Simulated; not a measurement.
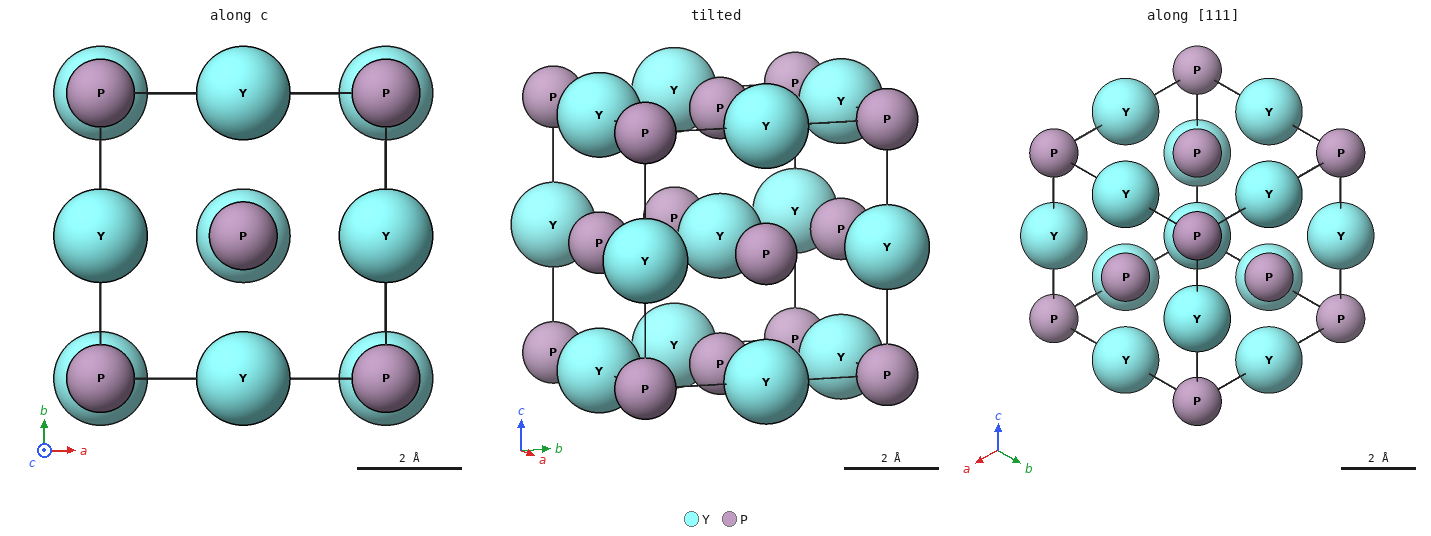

A spheres-only rendering, viewed along the c axis, slightly off an axis and along [111]. The parallelepiped is the conventional unit cell.

What is the formula unit?

YP. The cell holds 4 Y, 4 P, counting shared atoms by their share.

Lattice type?

Face-centred cubic.

Which prototype does it follow?

Rock salt (NaCl type).

The model was built from a structure type known for this compound. The cell was then strained or its atoms displaced on purpose. The program was used for an electronic-structure calculation on it.

The PBEsol single point behind this (2 atoms in its input) took 1.1 s (wall time) on 4 threads (processor not recorded). The program was a development build.
